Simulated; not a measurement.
```xyz
8
Lattice="4.0400 0.0000 0.0000 -2.0200 3.4641 0.0000 0.0000 0.0000 51.2000" Properties=species:S:1:pos:R:3 pbc="T T T"
Se    0.0000    2.3221    8.9825
In    0.0000    0.0039   10.2810
In    0.0000    0.0041   13.0739
Se    0.0000    2.3227   14.3693
Se    2.0200    3.4594   17.3322
In    2.0200    1.1412   18.6255
In    2.0200    1.1424   21.4190
Se    2.0200    3.4605   22.7169
```

Method: DFT HSE06, scalar-relativistic, plane waves, PAW.

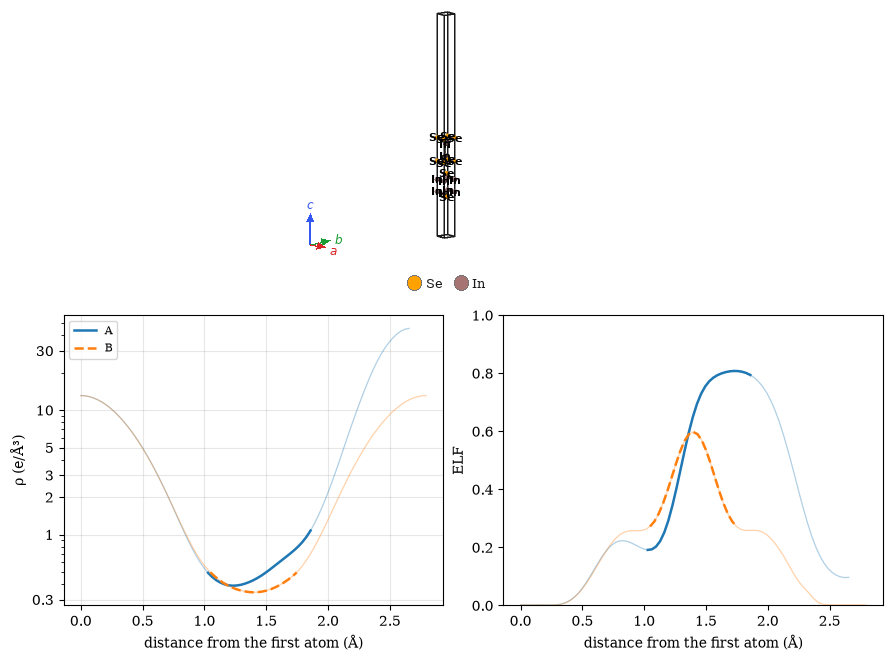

InSe. Valence charge density (pseudo) and electron localisation function along straight lines between neighbouring atoms. Thin, pale parts lie inside the atomic spheres. The structure is drawn too.

The density is the valence pseudo-density of a PAW calculation; it isn't the true density close to the nuclei.

Q: Which curve belongs to which contact (In–In and In–Se)? The first atom named is at distance zero.

A: Curve A: In–Se (2.65 Å): ρ at the midpoint is about 0.4 e/Å³; the ELF is about 0.55 at the midpoint. Curve B: In–In (2.79 Å): ρ is about 0.34 e/Å³ halfway; the ELF reaches about 0.60 near the midpoint.

A run of the HSE06 single point behind this (8 atoms in its input) took 9.4 min (wall time) on 4 threads of Intel Xeon 6975P-C (Granite Rapids), with a peak memory of 11 GiB. Command: `dft run input.yaml --threads 4 --pin off --max-ram 12288MiB --backend cpu --events-out ev --progress --plain --runs-dir out`. The host was shared with other jobs. The program was a development build.
